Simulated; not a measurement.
# Ti: a changed input and its effect

System: Ti (Fm-3m, 1 atom in the cell).
Method of the first run: DFT HSE06, scalar-relativistic, plane waves, PAW, no spin polarisation.

The structure was made by a generator; it need not be a known phase. Text and figures count atoms from 1; the logs count them from 0 in places.

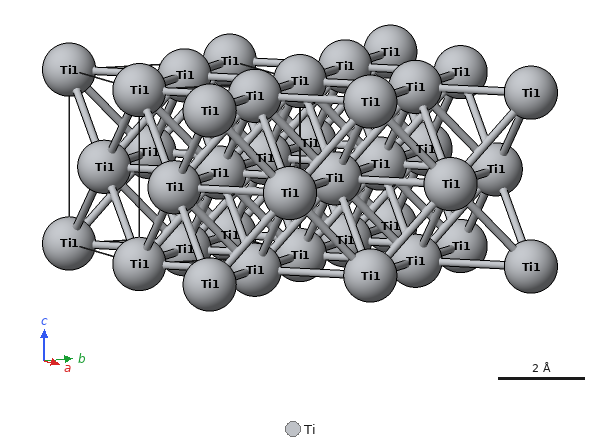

The structure as given in the input (ball-and-stick view of the cell 4 times as large as that of the calculation, set on its symmetry axes, repeated 2 × 2 × 1, seen slightly off an axis; atoms are numbered from 1 in the order of the input).

**The input, the first run**
```yaml
crystal:
  lattice:
    - [0.0, 2.0589857413, 2.0589857413]
    - [2.0589857413, 0.0, 2.0589857413]
    - [2.0589857413, 2.0589857413, 0.0]
  atoms:
    - { symbol: Ti, position: [0.0, 0.0, 0.0] }
basis:
  ecutwfc: 420
  ecutrho_ratio: 4
kpoints:
  mp_grid: { grid: [10, 10, 10] }
hamiltonian:
  xc: hse06
scf:
  occupations: { method: gaussian, width: 0.05 }
output:
  forces: true
  stress: true
  eigenvalues: true
```

Hardware: 4 threads of an x86-64 CPU, shared host.

**Output, shortened to warnings, some set-up lines, iterations and results (the first run)**
```
Warning: output.stress: scf.convergence.dr2_threshold = 1e-7 eV (the SCF's general default) is looser than the 1e-10 eV advised for a printed stress (1e-10 eV for each atom of the cell: 1). What an SCF threshold leaves in a stress goes as its square root, and in the free energy as the threshold itself, and one threshold admits the most on a small cell: of the crystals measured, under no hybrid …
Warning: output.stress: scf.exx.energy_threshold = 1e-6 eV is looser than the 1e-8 eV advised for a stress under a hybrid functional (1e-8 eV for each atom of the cell: 1). Every SCF of the exchange loop can meet its threshold on dr2 while the loop round them stops early: no threshold on dr2 bounds what that leaves in the stress. Set scf.exx.energy_threshold to 1e-8 eV or tighter. The threshold …
Basis set: ecut = 420 eV, 331 PW (Γ), exchange–correlation on 40×40×40 points (8 copies of the dense FFT grid, shifted against one another)
Symmetry: 48 space group operations
k-points: 47 of 1000
Initial density: superposition of atomic densities (neutral atoms: chi_scale 0, normalization atom), corrected by the library's trained network
[...]
SCF iter   1: F=—  HF=-2499.610454 eV  |F-HF|=—  |Δ(HF+E_count)|=         —  Δρ=1.76e-3  dr2=1.29e-4  ethr=1.77e-3  ⟨swp⟩=4.7  Hψ=1712  notcnv=0
SCF iter   2: F=—  HF=-2499.610844 eV  |F-HF|=—  |Δ(HF+E_count)|=   3.90e-4  Δρ=8.72e-4  dr2=3.02e-5  ethr=1.07e-6  ⟨swp⟩=3.8  Hψ=1165  notcnv=0
SCF iter   3: F=—  HF=-2499.610933 eV  |F-HF|=—  |Δ(HF+E_count)|=   8.91e-5  Δρ=2.88e-4  dr2=8.99e-6  ethr=2.52e-7  ⟨swp⟩=3.0  Hψ=843  notcnv=0
SCF iter   4: F=—  HF=-2499.610934 eV  |F-HF|=—  |Δ(HF+E_count)|=   1.42e-6  Δρ=3.09e-5  dr2=8.22e-8  ethr=8.95e-10  ⟨swp⟩=4.0  Hψ=1934  notcnv=0
SCF iter   5: F=—  HF=-2499.610934 eV  |F-HF|=—  |Δ(HF+E_count)|=   3.54e-8  Δρ=4.43e-6  dr2=2.82e-9  ethr=6.85e-10  ⟨swp⟩=3.0  Hψ=836  notcnv=0
[... 9 lines ...]
SCF iter   1: F=—  HF=-2498.880492 eV  |F-HF|=—  |Δ(HF+E_count)|=         —  Δρ=2.27e-4  dr2=9.44e-6  ethr=3.04e-6  ⟨swp⟩=2.6  Hψ=987  notcnv=0
SCF iter   2: F=—  HF=-2498.880490 eV  |F-HF|=—  |Δ(HF+E_count)|=   2.30e-6  Δρ=4.02e-5  dr2=5.17e-7  ethr=6.03e-8  ⟨swp⟩=3.1  Hψ=931  notcnv=0
SCF iter   3: F=—  HF=-2498.880492 eV  |F-HF|=—  |Δ(HF+E_count)|=   1.96e-6  Δρ=1.90e-5  dr2=3.98e-8  ethr=8.43e-10  ⟨swp⟩=4.0  Hψ=1378  notcnv=0
SCF iter   4: F=-2498.880492 eV  HF=-2498.880492 eV  |F-HF|=2.73e-9  |Δ(HF+E_count)|=   5.63e-8  Δρ=5.93e-6  dr2=4.23e-9  ethr=2.25e-10  ⟨swp⟩=3.9  Hψ=933  notcnv=0
SCF 3 converged in 4 iterations: F = -2498.880492 eV  dr2 = 4.23e-9
  Residual-converged pass: ⟨swp⟩=2.7  Hψ=822  notcnv=0  max |occ|·‖R‖ = 2.4e-6 eV (tolerance 2.4e-6 eV)  dr2=4.29e-9  dr2_onsite=7.67e-10  max |Δocc| = 3.5e-11
hybrid outer 2: dexx = +2.386e-6 eV, tail = 2.84e-8 eV, Δε = 7.42e-3 eV (about 1.74e-4 eV left of the loop's levels)
hybrid SCF converged: 2 outer / 10 inner (+6 warm-up), last move |dexx| = 2.39e-6 eV, tail = 2.84e-8 eV
Stability not checked: this state was not tested for a lower state beside it, because the functional holds exact exchange (a hybrid, or Hartree-Fock), whose exchange loop this test does not read (fock_operator; see scf.lower_state_search)
Free energy (F): -2498.880492 eV
Frozen-core exchange: fock
Harris-Foulkes:  -2498.880492 eV  (|F-HF|=2.73e-9)
Internal energy: -2498.878901 eV  (E = F + TS)
E sigma→0 (E₀):  -2498.879696 eV
Entropy (-TS):   -0.001591 eV (-1.591 meV/atom)
Fermi energy:    13.129308 eV
--- Per-component energies (eV) ---
  E_band       = -189.322592
  E_kinetic    = 271.500690
  E_local      = -804.981441  (includes V_loc(G=0)·N_el)
  E_nonlocal   = 4.826089
  E_hartree    = 327.491811
  E_xc         = -78.857344
  E_vxc        = -97.672843  (∫ρ·V_xc dr)
  E_exx        = -39.053382  (= α·E_x^exact, valence–valence)
  E_paw        = -1025.310788  (= ΣΔE_a)
  E_vpaw       = -139.870272  (= ΣTr[D̂ρ^β])
  E_aug_tail   = 0.000104  (compensation charges beyond the density's cutoff)
  E_ewald      = -1154.322702
  E_core_change = -0.171938  (= ΣΔE_core)
  E_smearing   = -0.001591  (= −TS)
  E_closure    = 0.000000  (closes the sum)
  Σ components = -2498.880492   (vs F -2498.880492, Δ=-4.55e-13)
--- Forces (eV/Å), atoms counted from 1 ---
  atom   1  Ti    -0.00000000     0.00000000     0.00000000
  max |Σ_I F_I| component: 7.40e-32 eV/Å
--- Stress (GPa, compression-positive) ---
       -0.866015      -0.000000       0.000000
       -0.000000      -0.866015       0.000000
        0.000000       0.000000      -0.866015
  P = ⅓ Tr σ = -0.8660 GPa (-8.660 kbar)
```

For the second run the input was changed thus:
```diff
-  mp_grid: { grid: [10, 10, 10] }
+  mp_grid: { grid: [8, 8, 8] }
-  xc: hse06
+  xc: pbe
```

How does the second run compare with the first run?

The total energies belong to different methods, so their difference says nothing on which is more stable or more accurate. The pressure goes from −0.87 to −0.51 GPa. The functional changes from HSE06 to PBE. The SCF takes 6 iterations against 16. The irreducible k-points go from 47 to 29.

**Output, shortened to warnings, some set-up lines, iterations and results (the second run)**
```
Basis set: ecut = 420 eV, 331 PW (Γ), exchange–correlation on 40×40×40 points (8 copies of the dense FFT grid, shifted against one another)
Symmetry: 48 space group operations
k-points: 29 of 512
Initial density: superposition of atomic densities (neutral atoms: chi_scale 0, normalization atom), corrected by the library's trained network
[...]
SCF iter   1: F=—  HF=-2499.606106 eV  |F-HF|=—  |Δ(HF+E_count)|=         —  Δρ=3.56e-3  dr2=1.38e-3  ethr=1.77e-3  ⟨swp⟩=4.3  Hψ=1509  notcnv=0
SCF iter   2: F=—  HF=-2499.605887 eV  |F-HF|=—  |Δ(HF+E_count)|=   2.19e-4  Δρ=1.73e-3  dr2=2.19e-4  ethr=1.15e-5  ⟨swp⟩=1.1  Hψ=541  notcnv=0
SCF iter   3: F=—  HF=-2499.605964 eV  |F-HF|=—  |Δ(HF+E_count)|=   7.72e-5  Δρ=6.19e-4  dr2=4.68e-5  ethr=1.82e-6  ⟨swp⟩=2.9  Hψ=457  notcnv=0  defer=3
SCF iter   4: F=—  HF=-2499.605962 eV  |F-HF|=—  |Δ(HF+E_count)|=   2.47e-6  Δρ=6.82e-5  dr2=4.64e-7  ethr=3.90e-7  ⟨swp⟩=2.8  Hψ=439  notcnv=0  defer=3
SCF iter   5: F=—  HF=-2499.605962 eV  |F-HF|=—  |Δ(HF+E_count)|=   1.47e-7  Δρ=2.53e-5  dr2=1.21e-7  ethr=3.86e-9  ⟨swp⟩=3.0  Hψ=464  notcnv=0  defer=3
SCF iter   6: F=-2499.605962 eV  HF=-2499.605962 eV  |F-HF|=1.42e-8  |Δ(HF+E_count)|=   3.05e-8  Δρ=1.01e-5  dr2=1.91e-8  ethr=8.33e-10  ⟨swp⟩=4.5  Hψ=1095  notcnv=0
SCF 1 converged in 6 iterations: F = -2499.605962 eV  dr2 = 1.91e-8
SCF converged after 6 iterations
Free energy (F): -2499.605962 eV
Harris-Foulkes:  -2499.605962 eV  (|F-HF|=1.42e-8)
Internal energy: -2499.604649 eV  (E = F + TS)
E sigma→0 (E₀):  -2499.605305 eV
Entropy (-TS):   -0.001313 eV (-1.313 meV/atom)
Fermi energy:    13.239025 eV
--- Per-component energies (eV) ---
  E_band       = -158.328932
  E_kinetic    = 272.305966
  E_local      = -815.395531  (includes V_loc(G=0)·N_el)
  E_nonlocal   = 8.095043
  E_hartree    = 334.684694
  E_xc         = -97.394848
  E_vxc        = -121.840485  (∫ρ·V_xc dr)
  E_paw        = -1047.577378  (= ΣΔE_a)
  E_vpaw       = -170.868365  (= ΣTr[D̂ρ^β])
  E_aug_tail   = 0.000106  (compensation charges beyond the density's cutoff)
  E_ewald      = -1154.322702
  E_smearing   = -0.001313  (= −TS)
  E_closure    = -0.000000  (closes the sum)
  Σ components = -2499.605962   (vs F -2499.605962, Δ=0.00e0)
--- Forces (eV/Å), atoms counted from 1 ---
  atom   1  Ti    -0.00000000     0.00000000    -0.00000000
  max |Σ_I F_I| component: 4.72e-32 eV/Å
--- Stress (GPa, compression-positive) ---
       -0.508158      -0.000000       0.000000
        0.000000      -0.508158       0.000000
       -0.000000       0.000000      -0.508158
  P = ⅓ Tr σ = -0.5082 GPa (-5.082 kbar)
```

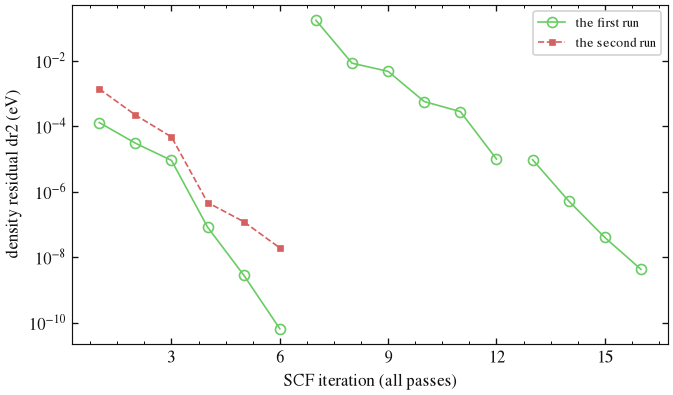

Convergence of the two runs: density residual dr2 against the SCF iteration. A break in a curve parts two SCF passes. The first run takes 16 iterations in all, and the second run takes 6.

**The two runs side by side**

| quantity | the first run | the second run |
| --- | --- | --- |
| outcome | converged | converged |
| free energy per atom (eV) | −2498.8805 | −2499.6060 |
| energy per atom, smearing taken to zero (eV) | −2498.8797 | −2499.6053 |
| gap on the mesh (eV) | 0.00 | 0.00 |
| pressure (GPa) | −0.87 | −0.51 |
| largest force (eV/Å) | 0.000 | 0.000 |
| SCF iterations | 16 | 6 |
| irreducible k-points | 47 | 29 |
| plane waves at Γ | 331 | 331 |

For the first run: Warnings: the exchange loop's threshold is looser than advised for the stress; the SCF threshold is looser than advised for the printed stress.

Wall times: PBE single point, 0.25 s; HSE06 single point, 13 s. They ran on 4 threads (processor not recorded). The times give a sense of scale, and aren't a controlled comparison. The program was a development build.
